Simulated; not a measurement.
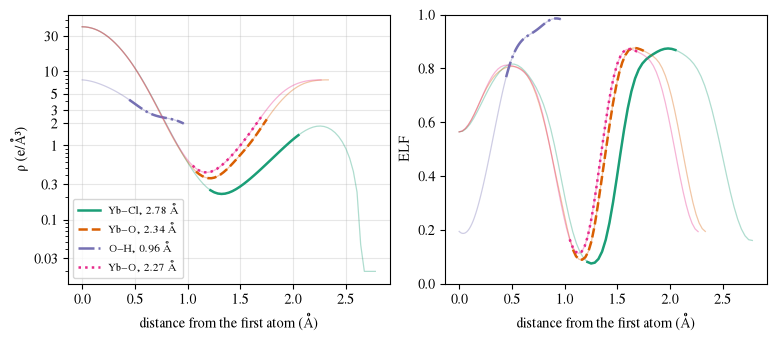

Figure 1: YbH$_{2}$ClO$_{2}$. Valence electron density and ELF along straight lines between neighbouring atoms. Thin, pale parts lie inside the atomic spheres.

Space group P2₁/m; built by placing these elements on a known structure type; not relaxed (largest force 0.4 eV/Å); computed pressure about 4 GPa in this cell; computed without spin polarisation; no Hubbard U on the f states and no spin–orbit coupling.

Method: DFT, PAW plane waves, r2SCAN.

The density is the valence pseudo-density of a PAW calculation; it isn't the true density close to the nuclei.

What can be read from the curves?

Answer. Yb–Cl (2.78 Å): the density is about 0.23 e/Å³ at the midpoint; the ELF peaks at about 0.85 in the valence shell of Cl, 0.8 Å from its nucleus, and is about 0.15 at the midpoint; no localised pair shows between them.
Yb–O (2.34 Å): ρ at the midpoint is about 0.37 e/Å³; the ELF peaks at about 0.90 in the valence shell of O, 0.7 Å from its nucleus, and drops to about 0.10 between the two atoms; no localised pair shows between them.
O–H (0.96 Å): ρ is about 3.8 e/Å³ halfway; the ELF climbs to about 1 towards the hydrogen, as it does in any bond to H (an ordinary covalent bond to hydrogen).
Yb–O (2.27 Å): ρ is about 0.44 e/Å³ halfway; the ELF peaks at about 0.85 in the valence shell of O, 0.7 Å from its nucleus, and drops to about 0.10 between the two atoms; no shared electron pair shows on this line.

The run behind this (12 atoms in its input) needed 3.3 min (wall time) on one thread of Arm Neoverse V1. Command: `dft run input.yaml --threads 1 --pin off --max-ram 2560MiB --backend cpu --events-out ev --progress --plain --runs-dir out`. The host was shared, and the program was a development build.
